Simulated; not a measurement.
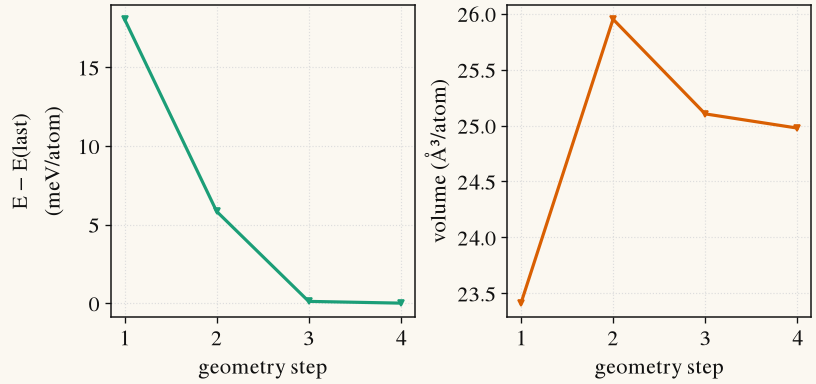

History of a geometry optimisation. YbSe (Fm-3m, 2 atoms in the cell); DFT, PAW plane waves, PBE; cutoff 420 eV, 5×5×5 k-mesh, Gaussian smearing of 0.0144 eV. Atoms and cell relax. A closing SCF on a freshly chosen basis isn't drawn.

The optimisation met its thresholds at geometry 4, counting the start as the first. The energy fell by about 18 meV/atom from the first step to the last. All forces vanish by symmetry, so only the cell moves. The volume grows from 23.4 to 25.0 Å³ per atom (+7 %), overshooting to 26.0 at step 2.

Run time: the run behind this (2 atoms in its input) took 3.2 s (wall time) on one thread (processor not recorded). The program was a development build.
